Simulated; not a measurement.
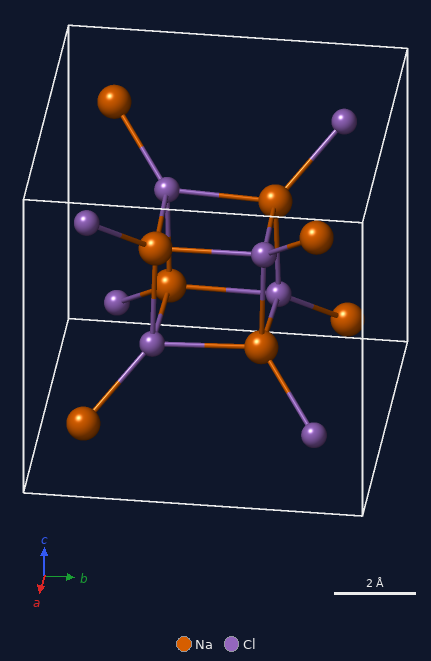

Phonons of a crystal of NaCl (a generated structure), at the zone centre. A ball-and-stick model of the conventional cell (2 times the calculation's cell), seen from a free direction. Lengths and directions refer to the drawn axes.

All numbers below come from DFT PBE, scalar-relativistic, plane waves, PAW. Set-up: plane-wave cutoff 420 eV; k-point mesh 4 × 4 × 4; occupations fixed; no spin polarisation.

Frequencies are those without the non-analytic (LO–TO) term.

Give the spectrum at this point.

The calculation's cell holds 8 atoms, so there are 21 optical modes, in 9 levels. The optical modes span 2T₁ + 2E + 2A₁ + 3T₂. No level is unstable.

```csv
level,symmetry,frequency (cm⁻¹),activity
1,T₁,70,silent
2,E,77,Raman-active
3,A₁,130,Raman-active
4,T₂,143,infrared- and Raman-active
5,T₁,145,silent
6,E,149,Raman-active
7,T₂,185,infrared- and Raman-active
8,T₂,217,infrared- and Raman-active
9,A₁,247,Raman-active
```

The modes drawn as arrows (one member of each degenerate set), 6 of the levels:

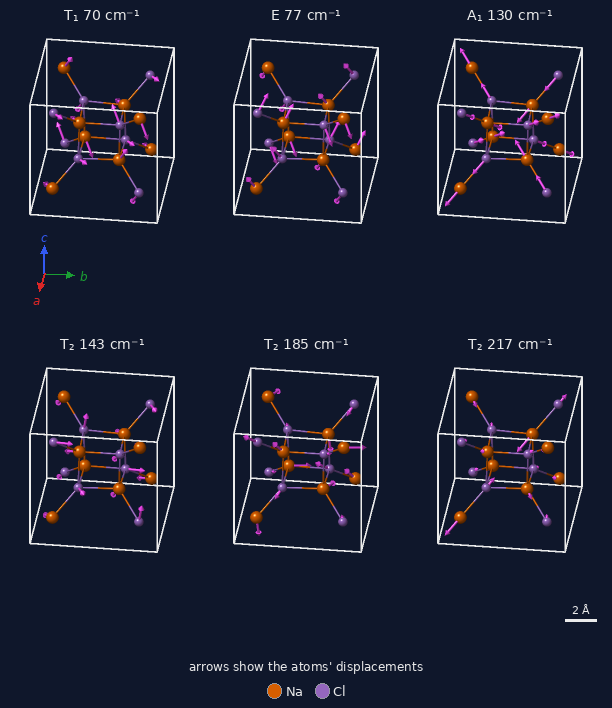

Time and hardware: the PBE phonon run behind this took 3.7 min of wall time on one thread of Arm Neoverse V1, with a peak memory of 1.4 GiB. The command was `dft run input.yaml --threads 1 --pin off --max-ram 2560MiB --backend cpu --events-out ev --progress --plain --runs-dir out`. The host was shared, and the program was a development build.
